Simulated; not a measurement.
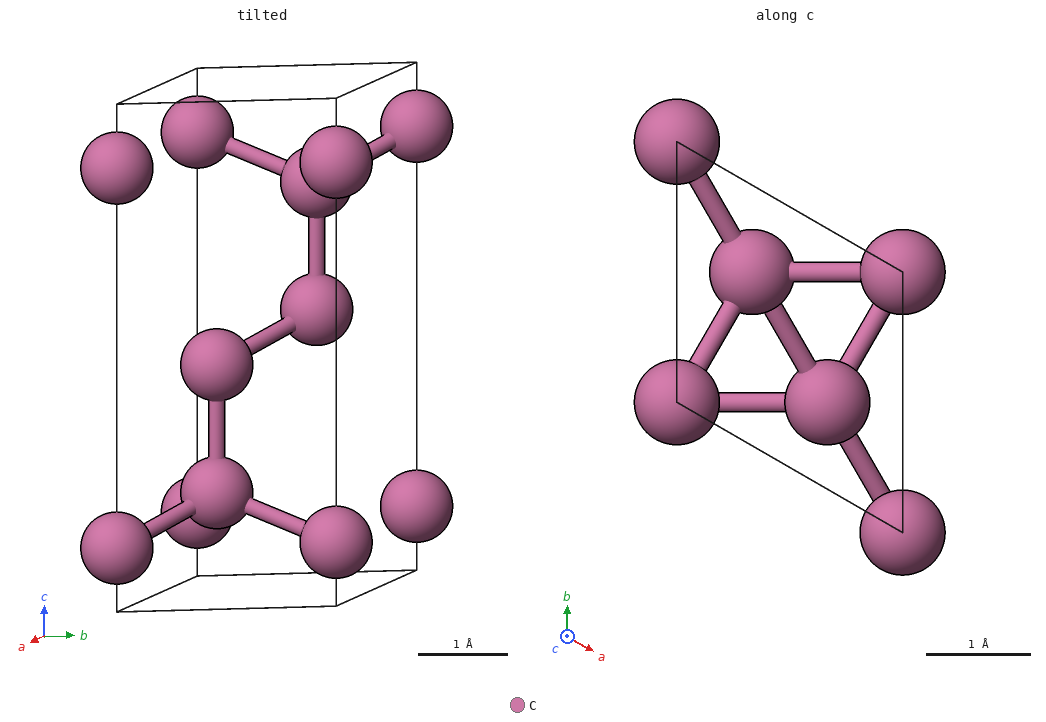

A ball-and-stick rendering, viewed slightly off an axis and along the c axis. Thin lines show the conventional unit cell, with boundary atoms drawn in all their periodic places.

C, space group R-3m (No. 166), a = 2.517 Å, b = 2.517 Å, c = 5.854 Å, α = 90.00°, β = 90.00°, γ = 120.00°. The structure was taken from a structure type filled with this element by a generator (whether the element takes this form wasn't checked). The cell was then strained or its atoms displaced on purpose. It was the input of a calculation with the program.

This one geometry was computed with an electronic-structure code (DFT, plane waves, PAW) at three levels of theory: r2SCAN, HSE06 and PBE. It was relaxed with r2SCAN and then strained.

Q: Which level gives the highest pressure at this volume, and what does that say about its equilibrium volume?

A: Highest: PBE (31.1 GPa), which points to the largest equilibrium volume. Lowest, with the smallest volume: HSE06 (21.2 GPa). Levels within 0.5 GPa of each other can't be told apart.

Q: How does the band gap change with the level of theory?

A: PBE: a gap of 3.96 eV, indirect; r2SCAN: a gap of 4.19 eV, indirect; HSE06: a gap of 5.16 eV, indirect.

Q: Collect the results in a table.

A:
| level | cutoff (eV) | k-mesh of the run's cell | gap (eV) | pressure (GPa) |
| --- | --- | --- | --- | --- |
| r2SCAN | 500 | 12×12×12 | 4.19 | 27.1 |
| HSE06 | 420 | 8×8×8 | 5.16 | 21.2 |
| PBE | 420 | 12×12×12 | 3.96 | 31.1 |

Gaps are taken on the k-mesh, the band path or extra points of each run.

Wall time of the runs with 2 atoms in the input: PBE single point, 0.31 s; r2SCAN single point, 0.52 s; HSE06 single point, 4.6 s. They ran on 4 threads (processor not recorded). Launch command: `dft run input.yaml --threads 4 --pin off --max-ram 3686MiB --backend cpu --events-out ev --progress --plain --runs-dir out`. This isn't a like-for-like benchmark. The program was a development build.
